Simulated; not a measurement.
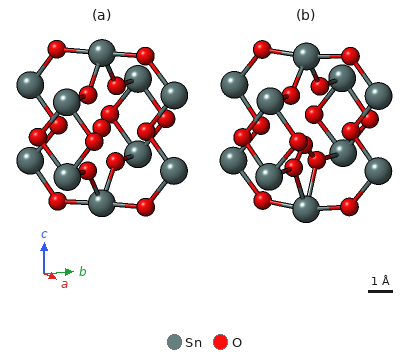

The structure of a defect cell of composition Sn23O49 (cell charge +2) before (left) and after (right) a relaxation, at one scale.

A ball-and-stick model of the atoms within 4.2 Å of the atom that moves most (axes of the cell of the calculation (origin shifted)), seen slightly off an axis.

Computed with DFT, PBEsol, PAW, plane waves. Settings: plane-wave cutoff 420 eV; k-point mesh 1 × 1 × 1; mesh shifted by (0.25, 0.25, 0.25); collinear spin; atoms relaxed in a fixed cell; force threshold 0.03 eV/Å; at most 80 steps.

Question: Summarise the run.

Answer: After 10 geometry steps the energy has fallen by 2.648 eV per cell of the calculation. Largest force component: 1.1 eV/Å at the start, 0.03 eV/Å at the end. The atom that moves furthest is an O atom (0.72 Å roughly along −c). Largest moves by element: O 0.72 Å, Sn 0.25 Å. The cell doesn't change. Near-neighbour distances that change, for instance: O–O 2.095 → 1.349 Å, O–O 2.046 → 1.346 Å, O–Sn 2.050 → 2.417 Å, O–Sn 2.086 → 2.429 Å. New near contacts form, among them: O–O (2.05 → 1.35 Å), O–O (2.10 → 1.35 Å). Bond angles that change, for instance: Sn–O–Sn 131.1° → 118.5°, Sn–O–Sn 128.6° → 118.0°, Sn–O–Sn 101.3° → 104.0°. The program noted that the starting moments weren't kept. The run may lie on a higher electronic state than the lowest, so the end point isn't shown to be the ground-state structure.

Limits of the set-up: the cell is charged, on a uniform background, and energies carry no finite-size correction.

Timing: the PBEsol relaxation behind this (72 atoms in its input) needed 24 s (wall time) on one NVIDIA GB200 GPU, with 8 threads of Arm Neoverse V2. The command was `dft run in.yaml --threads 8 --pin off --max-ram 118750MiB --runs-dir r --events-out ev --progress --plain --backend cuda --devices 0, --max-vram 170GiB`. The host was shared, so the time is rough. The program was a development build.
